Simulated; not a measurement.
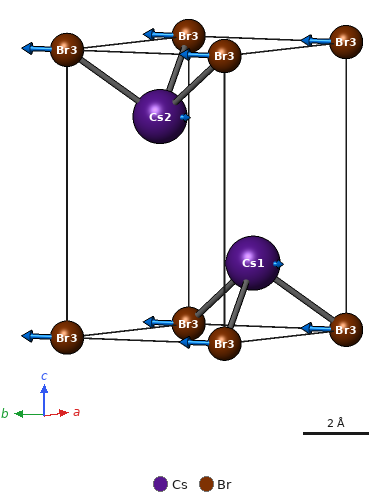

One vibrational mode of solid Cs2Br (a generated structure) at the zone centre. The blue arrows give the relative displacements of the atoms. Style: ball-and-stick. Shown: the cell of the calculation, from a free direction.

These are results of DFT PBE+D3(BJ), scalar-relativistic, plane waves, PAW, not measurements. Set-up: plane-wave cutoff 420 eV; k-point mesh 12 × 12 × 6; occupations fermi dirac; smearing width 0.15 eV; no spin polarisation.

The frequencies depend somewhat on the k-mesh and the smearing.

**What mode is this, and where does it lie in the spectrum?**

This is the E_u mode (doubly degenerate; one member of the set is drawn) at 60 cm⁻¹, optical level 3 of 4, counted from below, infrared-active by symmetry. The Br sublattice moves against the Cs sublattice, along b; the kinetic energy is shared as Br 77 %, Cs 23 %. In this calculation the crystal has no gap, so free carriers would screen its infrared response.

Run time: the PBE+D3(BJ) phonon run behind this needed 6.7 min of wall time on one thread of Intel Xeon 6975P-C (Granite Rapids), with a peak memory of 2.2 GiB. The host was shared, and the program was a development build.
